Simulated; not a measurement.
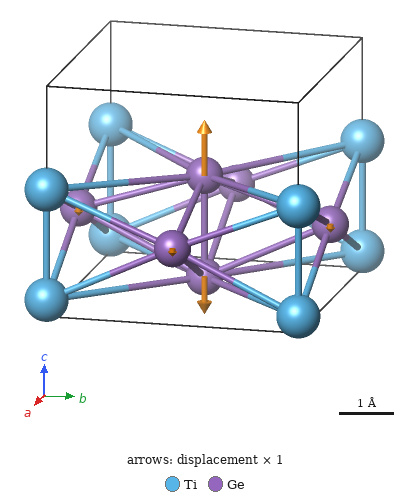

This is a relaxation of crystalline TiGe$_{2}$ (a generated structure, set up in P4mm) (coarse preliminary run). The starting structure is drawn; orange arrows show the displacements (the part carried along by the change of the cell is left out), at their true length.

A ball-and-stick model of the cell of the calculation, seen slightly off an axis.

Level of theory: DFT PBE, scalar-relativistic, plane waves, PAW. (plane-wave cutoff 420 eV; k-point mesh 4 × 4 × 4; occupations gaussian; smearing width 0.1 eV; no spin polarisation; cell and atoms relaxed; force threshold 0.04 eV/Å; at most 70 steps)

> Which element moves most?

Germanium: up to 1.09 Å, against 0.03 Å for titanium.

> Describe the change and its energy.

Over 23 accepted moves (27 points after the start) the energy falls by 998 meV per atom. The largest force component goes from 11 to 0.018 eV/Å. The pressure goes from 20.86 to −0.17 GPa. The line search rejected the trial step at point 17 of the run, counted from 0. The SCF was repeated 3 times at an unchanged geometry on a basis and grid sized afresh for the cell, which shifted the energy by 53.7 meV per atom at most. The atom that moves furthest relative to the cell is a Ge atom (1.09 Å along +c). By element the largest moves are Ge 1.09 Å, Ti 0.03 Å. The drawn cell changes as follows: a = b 4.893 → 3.762 Å (−23.1 %), c 4.491 → 7.798 Å (+73.6 %); the volume changes by +2.6 %. Near-neighbour distances that change, for instance: Ge–Ge 1.977 → 5.253 Å, Ti–Ti 2.343 → 4.039 Å, Ti–Ti 2.148 → 3.759 Å, Ge–Ge 3.460 → 2.660 Å. Near contacts open, among them: Ge–Ge (1.98 → 5.25 Å), Ti–Ti (2.15 → 3.76 Å), Ti–Ti (2.34 → 4.04 Å). Among the angles between lasting bonds that change: Ti–Ge–Ti 136.0° → 90.0°, Ti–Ge–Ti 129.3° → 90.0°, Ti–Ge–Ti 179.2° → 148.6°. The space group (tolerance 0.01 Å) goes from P4mm (No. 99) to P4/mmm (No. 123).

The PBE cell relaxation behind this (6 atoms in its input) needed 4.3 min on one thread of Arm Neoverse V2, with a peak memory of 0.38 GiB. The command was `dft run input.yaml --threads 1 --pin off --max-ram 2560MiB --backend cpu --events-out ev --progress --plain --runs-dir out`. The host was shared with other jobs. The program was a development build.
